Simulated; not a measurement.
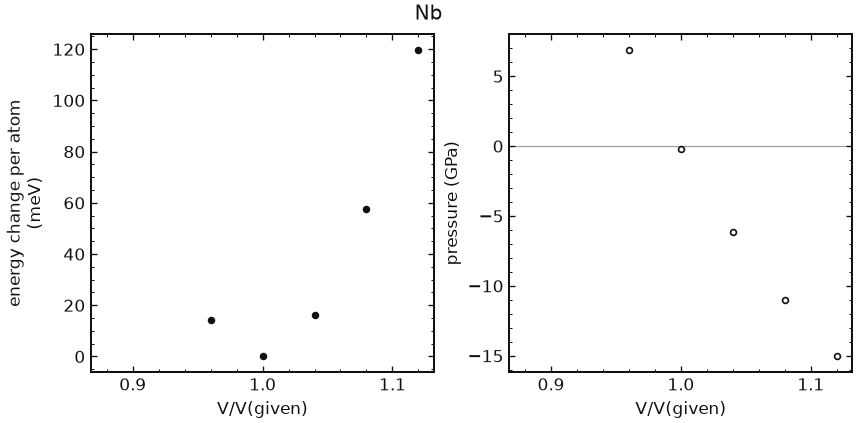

The plot gives the computed energy change per atom and pressure against V/V(given) for Nb, space group Fm-3m (No. 225).

Structure:
```xyz
1
Lattice="0.0000 2.1103 2.1103 2.1103 0.0000 2.1103 2.1103 2.1103 0.0000" Properties=species:S:1:pos:R:3 pbc="T T T"
Nb    0.0000    0.0000    0.0000
```

How it was computed, with an electronic-structure code: plane-wave DFT, scalar-relativistic PAW made under PBE with cores redone for the functional, no dispersion; the given relaxed cell is scaled uniformly, energy at zero smearing counts from the unscaled cell, pressure at the given Fermi-Dirac smearing is positive in compression. Level: PBE, no spin polarisation.

wave cutoff 420 eV; smearing width 0.1 eV; k mesh 14×14×14.

V(given) is 18.80 Å³/atom.

The points at V/V(given) 0.88 and 0.92 are left out of the plot. What values does the calculation give there?

```tsv
V/V(given)	energy change per atom (meV)	pressure (GPa)
0.88	160	25.91
0.92	65	15.50
```

Cost: 7 timed runs behind this (PBE equation of state) took 1.6 to 3.5 s of wall time each (median 1.9 s), on one thread of Intel Xeon Platinum 8259CL (Skylake/Cascade Lake). The hosts were shared, so the times are rough. The program was a development build.
